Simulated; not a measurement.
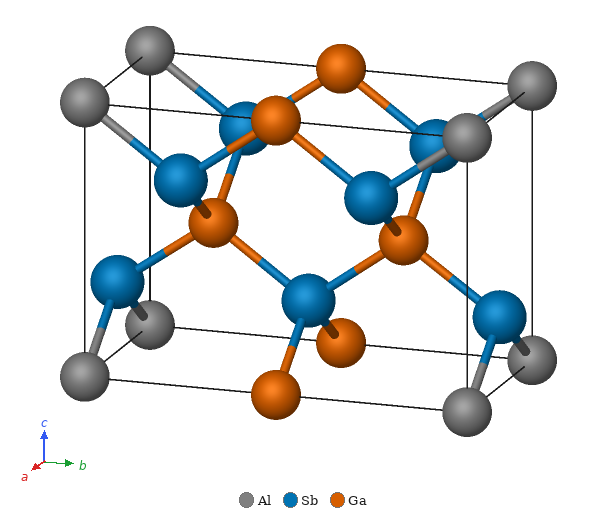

Ball-and-stick drawing of the structure, looking slightly off an axis. One conventional unit cell is framed, with atoms on its boundary repeated.

AlGa3Sb4, space group Pmm2 (No. 25), a = 4.35 Å, b = 8.69 Å, c = 6.14 Å, α = 90.00°, β = 90.00°, γ = 90.00°.

The calculation used difference of finished runs, DFT, PBE with spin-orbit coupling, plane waves, PAW, with plane-wave cutoff 420 eV.

### Predict the gap.

A semiconductor at this level, with a gap of 0.08 eV.

Starting structure: a structure type filled with these elements by a generator (whether the compound takes this form wasn't checked). Earlier steps of the study, as a rule a relaxation of our own, may have changed the cell and positions, so they can lie some per cent off the listed ones. The program was used for an electronic-structure calculation on it.
